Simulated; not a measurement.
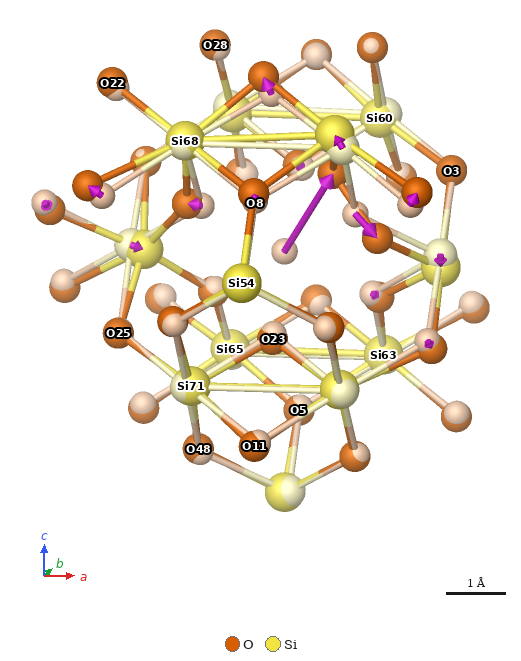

This is a relaxation of a defect cell of composition O$_{48}$Si$_{24}$. The starting structure is drawn faded, the final one solid; purple arrows show the displacements, at their true length.

A ball-and-stick model of the atoms within 4.2 Å of the atom that moves most (axes of the cell of the calculation, reduced to other axes (origin shifted)), seen slightly off an axis. Lengths and directions refer to the drawn axes.

All numbers below come from DFT, PBEsol, PAW, plane waves. Set-up: plane-wave cutoff 420 eV; k-point mesh 1 × 1 × 1; mesh shifted by (0.25, 0.25, 0.25); no spin polarisation; atoms relaxed in a fixed cell; force threshold 0.03 eV/Å; at most 80 steps.

**Describe the change and its energy.**

An O atom moves most: 1.90 Å roughly along [1 −1 2]. By element the largest moves are O 1.90 Å, Si 1.28 Å. The cell stays as it was. Near-neighbour distances that change, for instance: O–O 1.787 → 3.681 Å, O–Si 3.320 → 1.650 Å, O–O 1.791 → 3.006 Å, O–O 1.796 → 2.924 Å. New near contacts form: O–O (1.80 → 1.40 Å), O–Si (3.32 → 1.65 Å). Bond angles that change, for instance: O–Si–O 83.0° → 105.1°, Si–O–Si 128.8° → 150.5°, O–Si–O 176.6° → 155.7°. After 26 accepted moves (29 points after the start) the energy has fallen by 16.564 eV per cell of the calculation. Largest force component: 15 eV/Å at the start, 0.022 eV/Å at the end. The line search rejected the trial steps at points 21, 25 of the run, counted from 0. 1 step only repeated the SCF at the same geometry.

Limits of the set-up: the periodic images lie only 8.0 Å apart, so the values are limited by the cell's size.

Time and hardware: a run of the PBEsol relaxation behind this (72 atoms in its input) took 90 s of wall time on 8 threads of Intel Xeon 6975P-C. Command: `dft run in.yaml --threads 8 --pin off --max-ram 13300MiB --runs-dir r --events-out ev --progress --plain`. The host was shared with other jobs. The program was a development build.
